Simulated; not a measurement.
## Al: a failed or faulty run and its cure

System: Al (slab, 3 atoms in the cell).
Method of the first run: DFT, PBE, all-electron LAPW, no spin polarisation.

Some settings of this run were made unusual or wrong on purpose. Text and figures count atoms from 1; the logs count them from 0 in places.

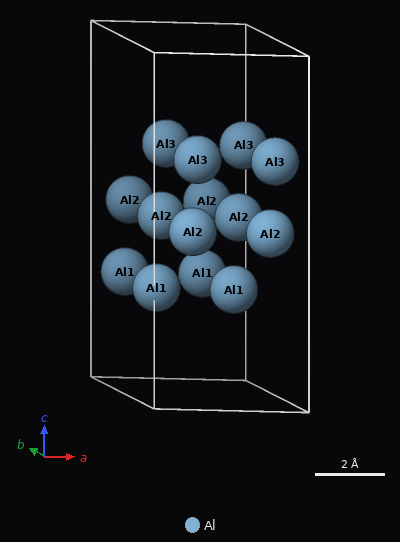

**Figure 1.** The input geometry (spheres-only view of the 2 × 2 repeat of the cell, with the vacuum cut short, seen slightly off an axis; atoms are numbered from 1 in the order of the input).

### Input, the first run
```yaml
crystal:
  lattice:
    - [2.28598829, 0.0, 0.0]
    - [-1.14299415, 1.97972394, 0.0]
    - [0.0, 0.0, 16.53304]
  atoms:
    - { symbol: Al, position: [0.1666666665, 0.3333333335, 0.3871047536] }
    - { symbol: Al, position: [0.5000000005, 0.9999999995, 0.4999999997] }
    - { symbol: Al, position: [0.8333333335, 0.6666666665, 0.6128952464] }
kpoints:
  mp_grid: { grid: [16, 16, 1] }
scf:
  occupations: { method: fermi_dirac, width: 0.08 }
  max_iter: 50
hamiltonian:
  xc: pbe
  pseudopotentials: { kind: all_electron, lapw: { basis_error: 0.001 } }
output:
  forces: true
  stress: true
  eigenvalues: true
  populations: true
efield:
  axis: 3
  amplitude: 0
  dipole_correction: true
```

Launched with:
```bash
dft run input.yaml --threads 1 --pin off --max-ram 3584MiB --backend cpu --events-out ev --progress --plain --runs-dir out
```

Hardware: 1 thread of Arm Neoverse V1, 24 GiB of memory available, shared host.

### Output, shortened to warnings, some set-up lines, iterations and results (the first run)
```
WARN: efield: at this solve's end the planar-averaged density reaches 2.28e-5 e/Å³ inside the ramp window [0.8895, 0.1105] (bound 1e-5 e/Å³); the window's nearer edge stands 4.57 Å from this solve's nearest atom along the axis. Its work functions, free energy, forces, stress, dipole, levels and responses can be off, and this figure does not tell by how much. A short vacuum, a low `basis.ecutwfc` …
Basis set: ecut = 255.66708547123565 eV, 625 PW (Γ), exchange–correlation at level 2
Symmetry: 6 space group operations
k-points: 30 of 256 (time reversal used)
Initial density: superposition of atomic densities (neutral atoms: chi_scale 0, normalization atom)
[...]
SCF iter   1: F=—  HF=-19817.650450 eV  |F-HF|=—  |Δ(HF+E_count)|=         —  Δρ=4.55e-2  dr2=1.67e1  ethr=5.05e-2  p=-0.000 e·Å  D=-5.22e-13 V/Å  ΔV_dip=0.00 eV  …
SCF iter   2: F=—  HF=-19814.717657 eV  |F-HF|=—  |Δ(HF+E_count)|=    2.93e0  Δρ=2.68e-2  dr2=9.57e-1  ethr=2.90e-3  p=0.000 e·Å  D=1.07e-9 V/Å  ΔV_dip=-0.00 eV  …
SCF iter   3: F=—  HF=-19814.685281 eV  |F-HF|=—  |Δ(HF+E_count)|=         —  Δρ=4.52e-3  dr2=1.34e-1  ethr=2.90e-3  p=0.000 e·Å  D=4.67e-9 V/Å  ΔV_dip=-0.00 eV  …
SCF iter   4: F=—  HF=-19814.668665 eV  |F-HF|=—  |Δ(HF+E_count)|=   1.66e-2  Δρ=8.95e-4  dr2=1.50e-3  ethr=4.07e-4  p=0.000 e·Å  D=2.98e-9 V/Å  ΔV_dip=-0.00 eV  …
SCF iter   5: F=—  HF=-19814.668431 eV  |F-HF|=—  |Δ(HF+E_count)|=   2.34e-4  Δρ=2.81e-4  dr2=2.79e-4  ethr=4.55e-6  p=0.000 e·Å  D=7.97e-9 V/Å  ΔV_dip=-0.00 eV  …
SCF iter   6: F=—  HF=-19814.668396 eV  |F-HF|=—  |Δ(HF+E_count)|=   3.51e-5  Δρ=6.92e-5  dr2=4.74e-6  ethr=8.45e-7  p=-0.000 e·Å  D=-1.34e-8 V/Å  ΔV_dip=0.00 eV  …
SCF iter   7: F=—  HF=-19814.668393 eV  |F-HF|=—  |Δ(HF+E_count)|=   3.18e-6  Δρ=1.55e-5  dr2=3.38e-7  ethr=1.44e-8  p=-0.000 e·Å  D=-3.94e-8 V/Å  ΔV_dip=0.00 eV  …
SCF iter   8: F=-19814.668393 eV  HF=-19814.668393 eV  |F-HF|=3.83e-9  |Δ(HF+E_count)|=   2.00e-8  Δρ=2.96e-6  dr2=6.87e-9  ethr=1.02e-9  p=-0.000 e·Å  D=-2.22e-8 V/Å  …
SCF 1 converged in 8 iterations: F = -19814.668393 eV  dr2 = 6.87e-9
SCF converged after 8 iterations
Free energy (F): -19814.668393 eV
Harris-Foulkes:  -19814.668393 eV  (|F-HF|=3.83e-9)
Internal energy: -19814.647240 eV  (E = F + TS)
E sigma→0 (E₀):  -19814.657816 eV
Entropy (-TS):   -0.021153 eV (-7.051 meV/atom)
Fermi energy:    4.570286 eV
Dipole field:    D = -0.000000 V/Å  (p = -0.000000 e·Å, saw-weighted, corrected)
Work function:   Φ+ = 3.8353 eV   Φ− = 3.8355 eV
Levels:          The Fermi level and band energies are counted from a zero that moves with the ramp; work functions are not
Vacuum region:   at the solve's end the planar-averaged density reaches 2.28e-5 e/Å³ inside the ramp window [0.8895, 0.1105] (bound 1e-5 e/Å³)
--- Per-component energies (eV) ---
  E_band       = -1668.667720
  E_kinetic    = 19937.795835
  E_xc         = -1537.317519
  E_efield     = 0.000000  (sawtooth field / dipole correction)
  E_electrostatic = -38215.125556  (all electrons and nuclei)
  E_smearing   = -0.021153  (= −TS)
  E_closure    = 0.000000  (closes the sum)
  E_atoms      = -19811.348770  (free atoms, spherical and without spin; not in F)
  Σ components = -19814.668393   (vs F -19814.668393, Δ=0.00e0)
  Basis errors (estimates in eV, not in F): energy 3.7e-4 per atom: plane waves 3.4e-4 (1.9e-4 summed), levels above the bands 1.7e-30, relativity 7.0e-9, radial functions 3.6e-5, core shells 2.0e-12; eigenvalues (radial functions only) 1.2e-6; not estimated: angular momenta, meshes, grids; target …
--- Forces (eV/Å), atoms counted from 1 ---
  atom   1  Al     0.00000000     0.00000000    -5.88224281
  atom   2  Al    -0.00000000    -0.00000000     0.00000007
  atom   3  Al    -0.00000000    -0.00000000     5.88224274
  max |Σ_I F_I| component: 1.38e-9 eV/Å
--- Stress (GPa, compression-positive) ---
       65.888842       0.000000      -0.000000
        0.000000      65.888842      -0.000000
       -0.000000      -0.000000      47.022114
  P = ⅓ Tr σ = 59.5999 GPa (595.999 kbar)
--- Löwdin populations: 3 sites ---
  site symbol       q [e]
     0     Al     12.9148
     1     Al     12.9540
     2     Al     12.9148
  spilling = 0.005549 (of n_electrons = 39.000000)
```

**Diagnose this run and give a change of the input that cures it.**

The input was spoiled on purpose: a lattice far too small (`crystal.lattice`). The atoms are squeezed together and the pressure is enormous. The program still converged; that alone doesn't make its numbers results for the intended system. Warnings of the run: the density in the vacuum is higher than it should be, so vacuum levels may be off.

A run of the same system that converges differs from this input as follows (lines with − go, lines with + come):
```diff
-    - [2.28598829, 0.0, 0.0]
-    - [-1.14299415, 1.97972394, 0.0]
-    - [0.0, 0.0, 16.53304]
+    - [2.8574853682, 0.0, 0.0]
+    - [-1.4287426841, 2.4746549198, 0.0]
+    - [0.0, 0.0, 20.6663]
-  max_iter: 50
+  dos: { projected: true, de: 0.2, e_range: [-14, 8] }
```

### Output, shortened to warnings, some set-up lines, iterations and results (the second run)
```
Basis set: ecut = 130.770909473673 eV, 513 PW (Γ), exchange–correlation at level 2
Symmetry: 6 space group operations
k-points: 30 of 256 (time reversal used)
Initial density: superposition of atomic densities (neutral atoms: chi_scale 0, normalization atom)
[...]
SCF iter   1: F=—  HF=-19822.432152 eV  |F-HF|=—  |Δ(HF+E_count)|=         —  Δρ=1.37e-2  dr2=2.99e0  ethr=9.00e-3  p=0.000 e·Å  D=7.24e-15 V/Å  ΔV_dip=-0.00 eV  …
SCF iter   2: F=—  HF=-19822.029775 eV  |F-HF|=—  |Δ(HF+E_count)|=   4.02e-1  Δρ=1.03e-2  dr2=1.07e0  ethr=9.00e-3  p=0.000 e·Å  D=6.15e-10 V/Å  ΔV_dip=-0.00 eV  …
SCF iter   3: F=—  HF=-19821.894335 eV  |F-HF|=—  |Δ(HF+E_count)|=   1.35e-1  Δρ=1.70e-3  dr2=2.94e-2  ethr=8.89e-5  p=0.000 e·Å  D=6.70e-10 V/Å  ΔV_dip=-0.00 eV  …
SCF iter   4: F=—  HF=-19821.890783 eV  |F-HF|=—  |Δ(HF+E_count)|=         —  Δρ=2.82e-4  dr2=1.27e-4  ethr=8.89e-5  p=0.000 e·Å  D=2.26e-8 V/Å  ΔV_dip=-0.00 eV  …
SCF iter   5: F=—  HF=-19821.890891 eV  |F-HF|=—  |Δ(HF+E_count)|=   1.09e-4  Δρ=4.72e-5  dr2=3.52e-6  ethr=3.85e-7  p=0.000 e·Å  D=2.73e-9 V/Å  ΔV_dip=-0.00 eV  …
SCF iter   6: F=—  HF=-19821.890890 eV  |F-HF|=—  |Δ(HF+E_count)|=   1.77e-6  Δρ=1.52e-5  dr2=4.15e-7  ethr=1.07e-8  p=-0.000 e·Å  D=-6.20e-10 V/Å  ΔV_dip=0.00 eV  …
SCF iter   7: F=-19821.890890 eV  HF=-19821.890890 eV  |F-HF|=3.99e-8  |Δ(HF+E_count)|=   8.19e-7  Δρ=2.57e-6  dr2=8.27e-9  ethr=1.26e-9  p=0.000 e·Å  D=2.25e-9 V/Å  …
SCF 1 converged in 7 iterations: F = -19821.890890 eV  dr2 = 8.27e-9
SCF converged after 7 iterations
Free energy (F): -19821.890890 eV
Harris-Foulkes:  -19821.890890 eV  (|F-HF|=3.99e-8)
Internal energy: -19821.864932 eV  (E = F + TS)
E sigma→0 (E₀):  -19821.877911 eV
Entropy (-TS):   -0.025959 eV (-8.653 meV/atom)
Fermi energy:    0.796618 eV
Dipole field:    D = 0.000000 V/Å  (p = 0.000000 e·Å, saw-weighted, corrected)
Work function:   Φ+ = 3.8922 eV   Φ− = 3.8922 eV
Levels:          The Fermi level and band energies are counted from a zero that moves with the ramp; work functions are not
--- Per-component energies (eV) ---
  E_band       = -1799.113637
  E_kinetic    = 19860.724218
  E_xc         = -1519.385624
  E_efield     = 0.000000  (sawtooth field / dipole correction)
  E_electrostatic = -38163.203525  (all electrons and nuclei)
  E_smearing   = -0.025959  (= −TS)
  E_closure    = 0.000000  (closes the sum)
  E_atoms      = -19811.348770  (free atoms, spherical and without spin; not in F)
  Σ components = -19821.890890   (vs F -19821.890890, Δ=0.00e0)
  Basis errors (estimates in eV, not in F): energy 3.7e-4 per atom: plane waves 3.4e-4 (1.9e-4 summed), levels above the bands 3.2e-21, relativity 4.5e-9, radial functions 2.7e-5, core shells 7.3e-13; eigenvalues (radial functions only) 7.4e-7; not estimated: angular momenta, meshes, grids; target …
--- Forces (eV/Å), atoms counted from 1 ---
  atom   1  Al    -0.00000000     0.00000000     0.05649125
  atom   2  Al    -0.00000000     0.00000000     0.00000001
  atom   3  Al     0.00000000    -0.00000000    -0.05649125
  max |Σ_I F_I| component: 6.38e-9 eV/Å
--- Stress (GPa, compression-positive) ---
       -0.938558      -0.000000       0.000000
       -0.000000      -0.938558      -0.000000
        0.000000      -0.000000      -0.286148
  P = ⅓ Tr σ = -0.7211 GPa (-7.211 kbar)
--- Löwdin populations: 3 sites ---
  site symbol       q [e]
     0     Al     12.9566
     1     Al     12.9438
     2     Al     12.9566
  spilling = 0.003666 (of n_electrons = 39.000000)
```

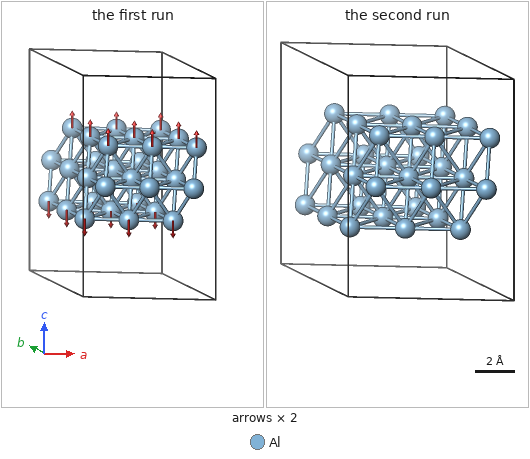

**Figure 2.** The two input geometries at one scale (ball-and-stick view of the 3 × 3 repeat of the cell, with the vacuum cut short, seen slightly off an axis). The red arrows on the first give the shifts of the atoms relative to the cell, magnified 2 times. The largest moves relative to the cell, 0.47 Å, are those of Al atoms. In the plane the drawn cell goes a 6.858 → 8.572 Å (+25.0 %), b 6.858 → 8.572 Å (+25.0 %). Among the contacts that change: Al–Al 2.286 → 2.857 Å.

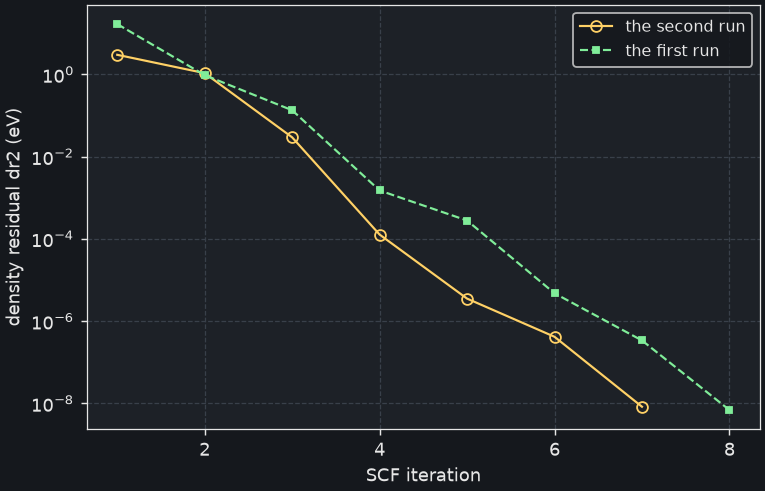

**Figure 3.** Convergence of the two runs: density residual dr2 against the SCF iteration. The second run takes 7 iterations in all, and the first run takes 8.

### The two runs side by side

| quantity | the first run | the second run |
| --- | --- | --- |
| outcome | converged | converged |
| free energy per atom (eV) | −6604.8895 | −6607.2970 |
| energy per atom, smearing taken to zero (eV) | −6604.8859 | −6607.2926 |
| largest force (eV/Å) | 5.882 | 0.056 |
| SCF iterations | 8 | 7 |
| irreducible k-points | 30 | 30 |
| plane waves at Γ | 625 | 513 |
| wall time (shared host) | 21 s | 14 s |

With the same functional and potentials, the second run lies 2407.5 meV per atom lower. The largest force goes from 5.882 to 0.056 eV/Å. The SCF takes 7 iterations against 8. The plane waves at Γ go from 625 to 513. On the same kind of shared host the second run took about 0.67 times as long.
